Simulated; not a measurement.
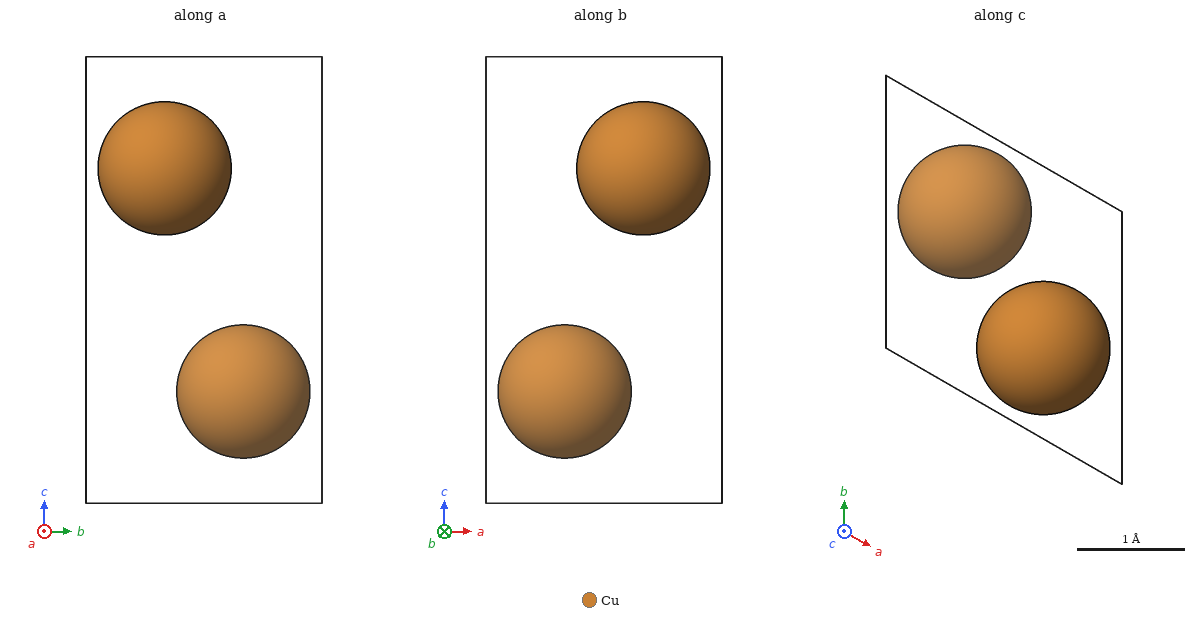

We look at a spheres-only model of the crystal along the a axis, along the b axis and along the c axis. Atoms at the boundary of the conventional unit cell (the box) are drawn once for each face, edge or corner they touch.

Lattice parameters: a = 2.5662 Å, b = 2.5662 Å, c = 4.2018 Å, α = 90.000°, β = 90.000°, γ = 120.000°.

> From the views, write a CIF with its space group and independent sites.

```cif
data_structure
_symmetry_space_group_name_H-M 'P 63/m m c'
_symmetry_Int_Tables_number 194
_cell_length_a 2.5662
_cell_length_b 2.5662
_cell_length_c 4.2018
_cell_angle_alpha 90.000
_cell_angle_beta 90.000
_cell_angle_gamma 120.000
_cell_volume 23.96
loop_
_atom_site_label
_atom_site_type_symbol
_atom_site_symmetry_multiplicity
_atom_site_Wyckoff_symbol
_atom_site_fract_x
_atom_site_fract_y
_atom_site_fract_z
_atom_site_occupancy
Cu1 Cu 2 c 0.3333 0.6667 0.2500 1
```

The model was built from a structure type filled with this element by a generator (whether the element takes this form wasn't checked). Earlier steps of the study may have refined or changed the cell and positions. It was the input of a calculation with the program.

Run time: the run behind this (2 atoms in its input) took 17 s on one thread of Intel Xeon Platinum 8259CL (Skylake/Cascade Lake). Command: `dft run input.yaml --threads 1 --pin off --max-ram 3584MiB --backend cpu --events-out ev --progress --plain --runs-dir out`. The host was shared, so the time is rough. The program was a development build.
